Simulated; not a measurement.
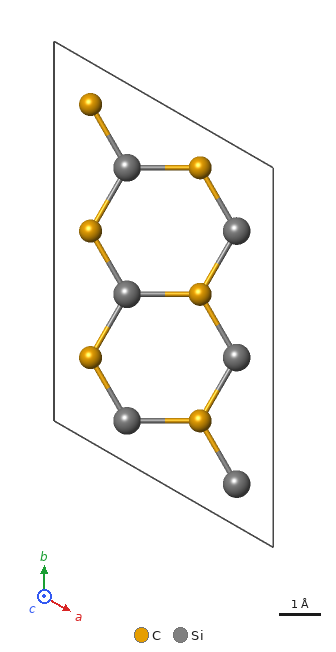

Reference structure: a slab of composition SiC. Style: ball-and-stick. Shown: the 2 × 3 repeat of the cell, outlined in the plane, without the vacuum, along the c axis.

Computed with DFT PBE+D3(BJ), scalar-relativistic, plane waves, PAW. Settings: plane-wave cutoff 420 eV; k-point mesh 9 × 9 × 1; occupations gaussian; smearing width 0.02 eV; no spin polarisation.

Change: The sheet is strained in its plane (biaxially) by +4.0 %. The atoms are relaxed.

Input
```yaml
crystal:
  lattice:
    - [3.2148624608, 0.0, 0.0]
    - [-1.6074312304, 2.7841525607, 0.0]
    - [0.0, 0.0, 28.0]
  atoms:
    - { symbol: C, position: [0.3333333333, 0.6666666667, 0.5] }
    - { symbol: Si, position: [0.6666666667, 0.3333333333, 0.5] }
  periodic: [true, true, false]
basis:
  ecutwfc: 420
kpoints:
  mp_grid: { grid: [9, 9, 1] }
  band_path:
    path:
      - [0, 0, 0]
      - [0.5, 0, 0]
      - [0.333333333333, 0.333333333333, 0]
      - [0, 0, 0]
    npoints: 8
hamiltonian:
  xc: pbe
  dispersion: d3bj
scf:
  occupations: { method: gaussian, width: 0.02 }
output:
  forces: true
  stress: true
  eigenvalues: true
relax:
  adjacent_minimum: "off"
  f_tol: 0.01
  max_steps: 40
```

### What does the calculation give for the changed structure?

In the plane the drawn cell goes a 6.182 → 6.430 Å (+4.0 %), b 9.274 → 9.645 Å (+4.0 %). The atoms keep their places relative to the cell and the layer's centre (all moves are under 0.005 Å). Among the bonded contacts that change: C–Si 1.785 → 1.856 Å. The space group stays P-6m2 (No. 187). The energy rises by 82.7 meV per atom.

The changed structure in the same view:

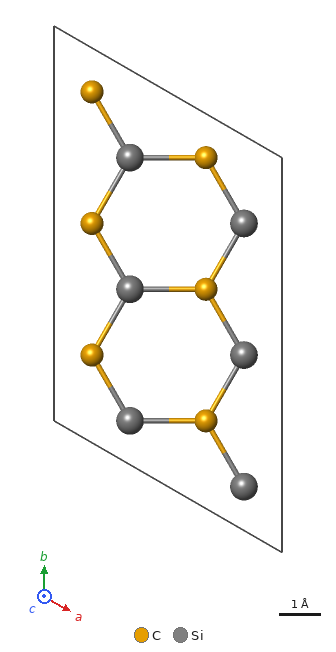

Wall times with 2 atoms in the input, where recorded: PBE+D3(BJ) relaxation, 7.4 s; PBE+D3(BJ) cell relaxation, 9.1 s. They ran on one thread (processor not recorded). The times give a sense of scale, and aren't a controlled comparison. The program was a development build.
